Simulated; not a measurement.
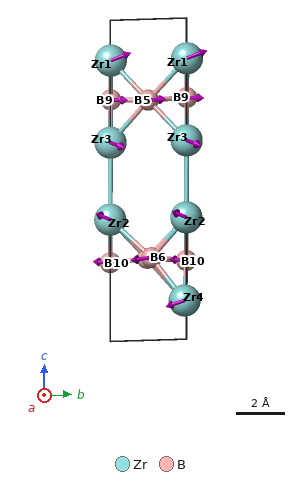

A relaxation of a crystal of Zr2B3 (a generated structure, set up in P1) (coarse preliminary run). The starting structure is drawn; purple arrows show the displacements (the part carried along by the change of the cell is left out), at their true length.

The picture is a ball-and-stick view of the cell of the calculation, reduced to other axes, seen along the a axis. Lengths and directions refer to the drawn axes.

All numbers below come from an electronic-structure code, DFT PBE, scalar-relativistic, plane waves, PAW.

Input file:
```yaml
crystal:
  lattice:
    - [3.6515157616, -0.0609698891, -0.0572059276]
    - [-1.8785593536, 3.1430601019, 0.0392007153]
    - [-0.2097668378, 0.0448723586, 13.4778614834]
  atoms:
    - { symbol: Zr, position: [1.0088225639, 1.0030010889, 0.1252709839] }
    - { symbol: Zr, position: [-0.0113139848, 0.9907238329, 0.6206620586] }
    - { symbol: Zr, position: [-0.0025687758, -0.0044311009, 0.3808658568] }
    - { symbol: Zr, position: [-0.0198391328, 0.0054173511, 0.8792410524] }
    - { symbol: B, position: [0.4929215456, -0.0058242151, 0.2515254329] }
    - { symbol: B, position: [0.5264073518, -0.0139726615, 0.7425869241] }
    - { symbol: B, position: [1.0021117396, 0.5054609291, 0.2524207506] }
    - { symbol: B, position: [1.0068588247, 0.5234492964, 0.745064713] }
    - { symbol: B, position: [0.5022247617, 0.499044629, 0.2476165176] }
    - { symbol: B, position: [0.4943751062, 0.4971308501, 0.7547457102] }
basis:
  ecutwfc: 420
kpoints:
  mp_grid: { grid: [6, 6, 2] }
hamiltonian:
  xc: pbe
scf:
  occupations: { method: gaussian, width: 0.2 }
  lower_state_search: "off"
output:
  forces: true
  stress: true
  eigenvalues: true
relax:
  adjacent_minimum: "off"
  f_tol: 0.025
  max_steps: 60
  cell: { stress_tol: 0.25 }
```

Launched with:
```bash
dft run input.yaml --threads 1 --pin off --max-ram 2560MiB --backend cpu --events-out ev --progress --plain --runs-dir out
```

**Describe the change and its energy.**

The energy falls by 2.555 eV per cell of the calculation in 12 accepted moves (14 points after the start). Largest force component: 1.7 eV/Å at the start, 0.003 eV/Å at the end. Pressure: −7.26 GPa at the start and −0.07 GPa at the end. The line search rejected the trial step at point 10 of the run, counted from 0. At 1 point the geometry stayed and the basis and grid were re-selected for the new cell (energy shift of 7.2 meV per cell of the calculation at most each time). B6 moves most relative to the cell: 0.98 Å along −b. By element the largest moves are B 0.98 Å, Zr 0.94 Å. The volume changes by −15.2 %, with a 3.556 → 3.431 Å (−3.5 %), b 3.652 → 3.452 Å (−5.5 %), c 13.480 → 12.805 Å (−5.0 %), α 88.2° → 89.9°, β 89.4° → 82.4°, γ 61.0° → 60.0°. Near-neighbour distances that change, for instance: Zr1–Zr4 4.945 → 3.189 Å, Zr1–Zr4 (another image) 4.928 → 3.185 Å, Zr2–Zr3 4.784 → 3.183 Å, Zr2–Zr3 (another image) 4.764 → 3.189 Å. New near contacts form, among them: Zr1–Zr4 (4.93 → 3.19 Å), Zr1–Zr4 (4.94 → 3.19 Å), Zr2–Zr3 (4.76 → 3.19 Å), Zr2–Zr3 (4.78 → 3.18 Å). Within 0.06 Å the space group is P1 at the start and R-3m at the end; at a tighter tolerance it can be lower.

The PBE cell relaxation behind this (10 atoms in its input) took 6.8 min of wall time on one thread of Intel Xeon at 2.7 GHz, with a peak memory of 0.52 GiB. The host was shared, so the time is rough. The program was a development build.
